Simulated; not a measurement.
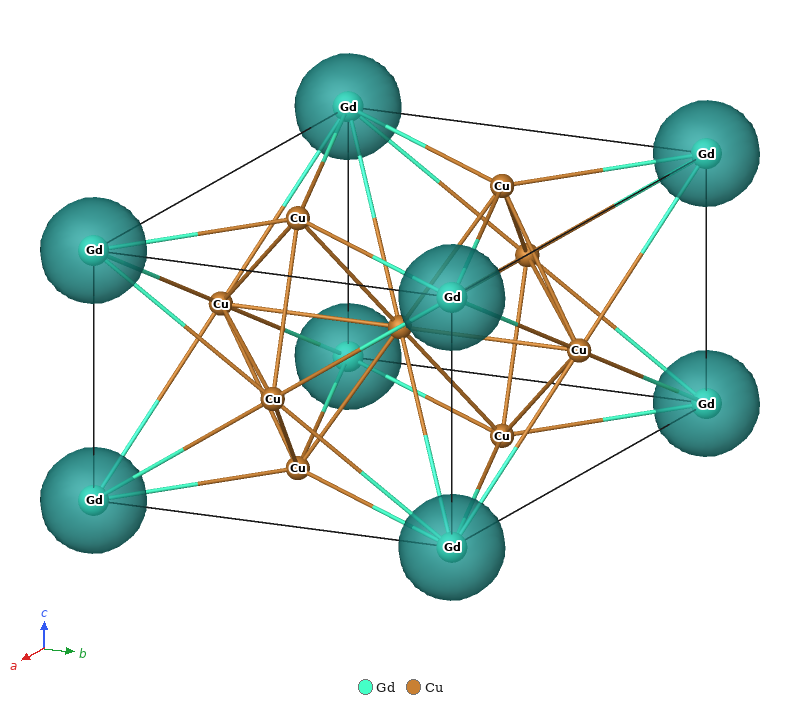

Figure. GdCu5. Isosurfaces of the spin density (up minus down) at +0.8 (teal) and −0.8 e/Å³ (pink), seen at an oblique angle. Sticks mark near contacts.

Space group P6/mmm; a generated structure, not necessarily the stable one; built by placing these elements on a known structure type; spin-polarised.

Computed with DFT PBE, scalar-relativistic, plane waves, PAW.

The density is the valence pseudo-density of a PAW calculation; it isn't the true density close to the nuclei.

```xyz
6
Lattice="5.0807 0.0000 0.0000 -2.5404 4.4000 0.0000 0.0000 0.0000 4.0885" Properties=species:S:1:pos:R:3 pbc="T T T"
Gd    0.0000    0.0000    0.0000
Cu    0.0000    2.9334    0.0000
Cu    2.5404    1.4667    0.0000
Cu    2.5404    0.0000    2.0443
Cu    1.2702    2.2000    2.0443
Cu   -1.2702    2.2000    2.0443
```

### Which atoms carry the moments, and with what signs?

The spin density sits on Gd: +7.0 μB in one cell of 6 atoms: parallel moments, as they must be, since the calculation's own cell holds one magnetic site. The cell of the calculation (6 atoms) carries 7.2 μB of net spin moment. Only one sign reaches the isovalue.

Cost: the PBE cell relaxation behind this (6 atoms in its input) needed 46 s of wall time on 8 threads of Arm Neoverse V2, with a peak memory of 1 GiB. Launch command: `dft run input.yaml --threads 8 --pin off --max-ram 14336MiB --backend cpu --events-out ev --progress --plain --runs-dir out`. The host was shared with other jobs. The program was a development build.
